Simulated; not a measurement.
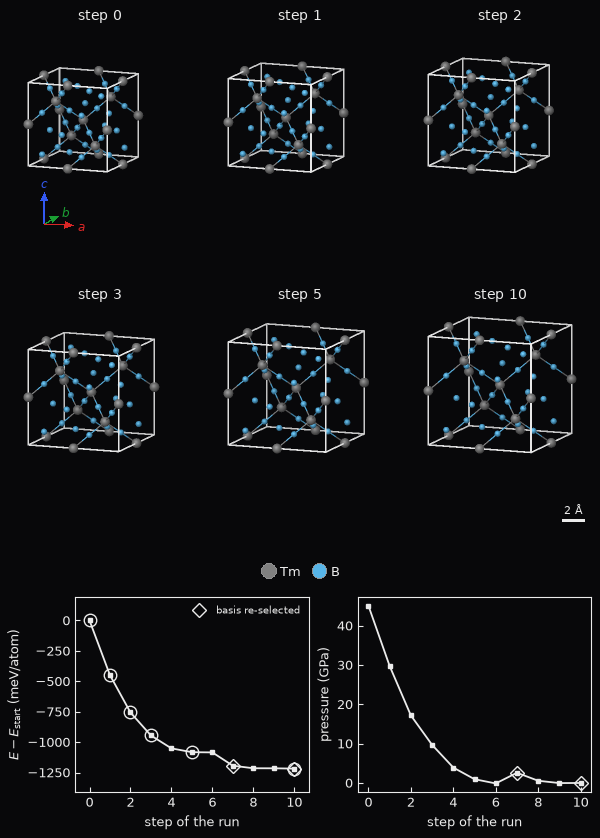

Frames of a relaxation of crystalline TmB4 (a generated structure, set up in Fd-3m) (coarse preliminary run), marked on the history of the run. The picture is a ball-and-stick view of the conventional cell (4 times the calculation's cell), seen slightly off an axis. Lengths and directions refer to the drawn axes.

All numbers below come from an electronic-structure code, DFT PBE, scalar-relativistic, plane waves, PAW; 4f electrons in the core of a trivalent norm-conserving potential.

Input
```yaml
crystal:
  lattice:
    - [0.0, 3.99664042, 3.99664042]
    - [3.99664042, 0.0, 3.99664042]
    - [3.99664042, 3.99664042, 0.0]
  atoms:
    - { symbol: Tm, position: [0.5, 0.5, 0.5] }
    - { symbol: Tm, position: [0.75, 0.75, 0.75] }
    - { symbol: B, position: [0.125, 0.125, 0.125] }
    - { symbol: B, position: [0.125, 0.125, 0.625] }
    - { symbol: B, position: [0.125, 0.625, 0.125] }
    - { symbol: B, position: [0.625, 0.125, 0.125] }
    - { symbol: B, position: [0.625, 0.625, 0.625] }
    - { symbol: B, position: [0.625, 0.625, 0.125] }
    - { symbol: B, position: [0.625, 0.125, 0.625] }
    - { symbol: B, position: [0.125, 0.625, 0.625] }
basis:
  ecutwfc: 690
kpoints:
  mp_grid: { grid: [4, 4, 4] }
hamiltonian:
  xc: pbe
  pseudopotentials:
    kind: paw
    paw: { Tm: "pseudopotentials/pbe/nc/lanthanide_3plus/Tm.nc.paw" }
scf:
  occupations: { method: gaussian, width: 0.1 }
  lower_state_search: "off"
output:
  forces: true
  stress: true
  eigenvalues: true
relax:
  adjacent_minimum: "off"
  f_tol: 0.04
  max_steps: 70
  cell: { stress_tol: 0.4 }
```

Launched with:
```bash
dft run input.yaml --threads 1 --pin off --max-ram 2560MiB --backend cpu --events-out ev --progress --plain --runs-dir out
```

What happens along the run?

No atom moves by more than 0.005 Å relative to the cell. The drawn cell changes as follows: a = b = c 7.993 → 10.410 Å (+30.2 %); the volume changes by +120.9 %. Near-neighbour distances that change, for instance: Tm1–Tm2 3.461 → 4.508 Å, Tm1–B10 1.731 → 2.254 Å. The space group stays Fd-3m (No. 227). Over 8 accepted moves (10 points after the start) the energy falls by 1218 meV per atom. All forces vanish by symmetry, so only the cell relaxes. The pressure goes from 45.09 to −0.02 GPa. The SCF was repeated twice at an unchanged geometry on a basis and grid sized afresh for the cell, which shifted the energy by 109 meV per atom at most. Energy changes below include the shifts from bases selected anew. From step 0 to 1: volume +15.3 %, energy −450 meV per atom. From step 1 to 2: volume +14.6 %, energy −307 meV per atom. From step 2 to 3: volume +13.9 %, energy −189 meV per atom. From step 3 to 5: volume +25.2 %, energy −137 meV per atom. From step 5 to 10: volume +17.2 %, energy −135 meV per atom.

```json
{"step": "0", "E − E(0), meV/atom": "0.00", "pressure, GPa": "45.09", "volume, Å³/atom": "12.768", "note": ""}
{"step": "1", "E − E(0), meV/atom": "-449.89", "pressure, GPa": "29.74", "volume, Å³/atom": "14.728", "note": ""}
{"step": "2", "E − E(0), meV/atom": "-756.42", "pressure, GPa": "17.18", "volume, Å³/atom": "16.878", "note": ""}
{"step": "3", "E − E(0), meV/atom": "-945.55", "pressure, GPa": "9.68", "volume, Å³/atom": "19.229", "note": ""}
{"step": "4", "E − E(0), meV/atom": "-1051.39", "pressure, GPa": "3.90", "volume, Å³/atom": "21.857", "note": ""}
{"step": "5", "E − E(0), meV/atom": "-1082.73", "pressure, GPa": "0.94", "volume, Å³/atom": "24.072", "note": ""}
{"step": "6", "E − E(0), meV/atom": "-1084.60", "pressure, GPa": "-0.14", "volume, Å³/atom": "25.003", "note": ""}
{"step": "7", "E − E(0), meV/atom": "-1193.94", "pressure, GPa": "2.58", "volume, Å³/atom": "25.003", "note": "same geometry, new basis"}
{"step": "8", "E − E(0), meV/atom": "-1214.86", "pressure, GPa": "0.55", "volume, Å³/atom": "27.385", "note": ""}
{"step": "9", "E − E(0), meV/atom": "-1215.27", "pressure, GPa": "-0.04", "volume, Å³/atom": "28.204", "note": ""}
{"step": "10", "E − E(0), meV/atom": "-1217.92", "pressure, GPa": "-0.02", "volume, Å³/atom": "28.204", "note": "same geometry, new basis"}
```

The PBE cell relaxation behind this (10 atoms in its input) needed 81 s of wall time on one thread of Arm Neoverse V1, with a peak memory of 0.61 GiB. The host was shared, so the time is rough. The program was a development build.
